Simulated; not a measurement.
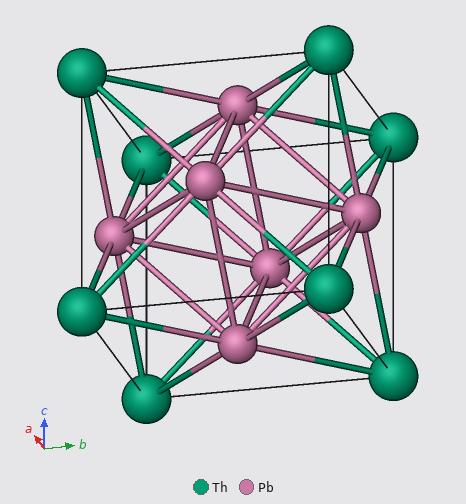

We look at a ball-and-stick model of the crystal from a general direction. Atoms at the boundary of the conventional unit cell (the box) are drawn once for each face, edge or corner they touch.

Notes on the structure:

The stoichiometry is ThPb$_{3}$. It is primitive cubic, space group Pm-3m (No. 221). Type of structure: Cu₃Au (L1₂) type. Content of the cell: 1 Th, 3 Pb (Z = 1). The coordination, counted out to bonding distance, is Th 12 and Pb 12.

The structure was taken from a structure type known for this compound. Earlier steps of the study may have refined or changed the cell and positions. It went into a calculation with the program.

At this level of theory the cell isn't at rest (stretched, at -5 GPa), so its distances can differ from those at equilibrium, the more so the softer the solid.

Timing: a run of the PBEsol single point behind this (4 atoms in its input) took 1.9 s of wall time on 4 threads of Arm Neoverse V2, with a peak memory of 0.5 GiB. The host was shared, and the program was a development build.
